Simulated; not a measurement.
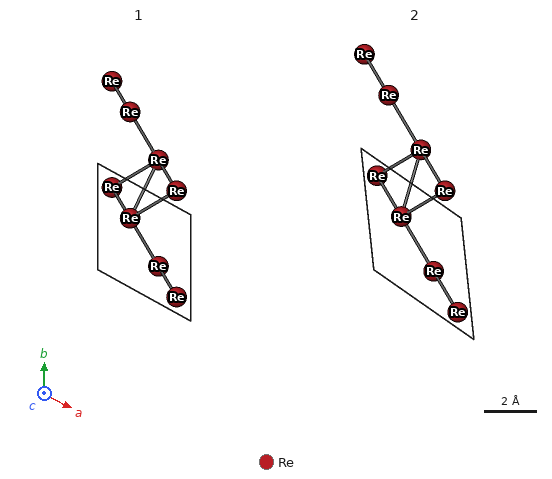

Two geometries of a crystal of Re (built on the alpha-gallium_64 type) (coarse preliminary run), drawn at one scale. One is the start of a relaxation, the other its converged end. A ball-and-stick model of the cell of the calculation, repeated 1 × 2 × 1 with one cell outlined, seen along the c axis.

Level of theory: DFT PBE, scalar-relativistic, plane waves, PAW. Set-up: plane-wave cutoff 420 eV; k-point mesh 6 × 6 × 4; occupations gaussian; smearing width 0.1 eV; no spin polarisation; cell and atoms relaxed; force threshold 0.04 eV/Å; at most 70 steps.

Question: Which of the two is the end point?

Answer: Structure 2 is the relaxed one. Case: alpha-gallium type (Cmce, No. 64). The largest moves relative to the cell, 0.15 Å, are those of Re atoms. Cell: a = b 4.123 → 4.735 Å (+14.9 %), c 4.196 → 4.020 Å (−4.2 %), γ 118.9° → 130.9°. Volume +9.2 %. Some distances before and after: Re–Re 2.264 → 2.493 Å, Re–Re 2.514 → 2.726 Å, Re–Re 2.596 → 2.721 Å, Re–Re 2.542 → 2.561 Å. The space group stays Cmce (No. 64). Over 11 accepted moves (13 points after the start) the energy falls by 2.242 eV per cell of the calculation. Largest force component: 1.1 eV/Å at the start, 0.013 eV/Å at the end. Pressure: 50.54 GPa at the start and −0.10 GPa at the end. At 2 points the geometry stayed and the basis and grid were re-selected for the new cell (energy shift of 61.9 meV per cell of the calculation at most each time).

Limits of the set-up: the k-point mesh may be coarse for a cell with partly filled bands.

Cost: the PBE cell relaxation behind this (4 atoms in its input) needed 95 s on one thread (processor not recorded). The program was a development build.
